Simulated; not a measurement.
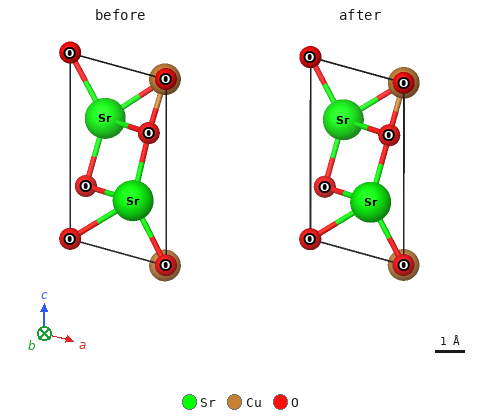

The structure of solid Sr$_{2}$CuO$_{3}$ (a generated structure, set up in P1) before (left) and after (right) a relaxation, at one scale.

A ball-and-stick model of the cell of the calculation, seen along the b axis.

The start is a distorted structure.

The calculation used DFT, PAW plane waves, r2SCAN.

The input:
```yaml
crystal:
  lattice:
    - [0.000137, 0.003081, 3.524163]
    - [-0.003633, -3.873192, -0.003458]
    - [6.371058, 1.940947, -1.760103]
  atoms:
    - { symbol: Sr, position: [0.363989, 0.850197, 0.701398] }
    - { symbol: Sr, position: [0.655304, 0.157412, 0.300742] }
    - { symbol: Cu, position: [0.987989, 0.512168, 0.999901] }
    - { symbol: O, position: [0.161922, 0.658924, 0.309256] }
    - { symbol: O, position: [0.818902, 0.332451, 0.68712] }
    - { symbol: O, position: [0.997929, 0.0055, 0.002551] }
kpoints:
  mp_grid: { grid: [5, 5, 3], shift: [0.0, 0.0, 0.5] }
magnetization:
  spin_polarized: true
scf:
  occupations: { method: gaussian, width: 0.0206 }
  lower_state_search: "off"
hamiltonian:
  pseudopotentials: { kind: paw }
  xc: r2scan
basis:
  ecutwfc: 500
  fft_grid_basis: typed
relax:
  max_steps: 60
  cell: { p_target: 5.0 }
output:
  forces: true
  stress: true
  eigenvalues: true
  bader: false
  populations: true
  elf: true
  write_potential: true
  volumetric_format: npy
  dos:
    e_range: [-12, 8]
    de: 0.05
    projected: { site_lists: { Cu: [Cu], O: [O], Sr: [Sr] } }
checkpoint:
  read: saved_state
```

Launched with:
```bash
dft run input.yaml --threads 2 --pin off --max-ram 4096MiB --backend cpu --events-out ev --progress --plain --runs-dir out
```

Q: What changed between the two?

A: The atom that moves furthest relative to the cell is O5 (0.096 Å roughly along [3 2 0]). Largest moves by element: O 0.096 Å, Sr 0.061 Å, Cu 0.049 Å. Cell: a 3.524 → 3.437 Å (−2.5 %), b 3.873 → 3.882 Å (+0.2 %), c 6.889 → 6.751 Å (−2.0 %), α 106.4° → 106.7°. Volume −4.3 %. Some distances before and after: Sr1–O5 2.739 → 2.594 Å, Sr1–Cu3 3.314 → 3.176 Å, Sr1–O6 2.645 → 2.514 Å, Sr2–Cu3 3.293 → 3.177 Å. Bond angles that change, for instance: Sr1–O5–Sr1 91.1° → 96.9°, Sr2–O5–Cu3 174.4° → 180.0°, O4–Cu3–O5 176.4° → 180.0°. The space group (tolerance 0.01 Å) goes from P1 (No. 1) to Immm (No. 71). After 3 accepted moves (5 points after the start) the energy has fallen by 4.8 meV per atom. With the target pressure of 5 GPa, the enthalpy E + pV changes by −24.3 meV per atom. The largest force component goes from 0.65 to 0.0017 eV/Å. The pressure goes from −0.03 to 5.00 GPa. The line search rejected the trial step at point 1 of the run, counted from 0. At 1 point the geometry stayed and the basis and grid were re-selected for the new cell (energy shift of 0.3 meV per atom at most each time). The run took of the order of 8 core-minutes on a shared host.
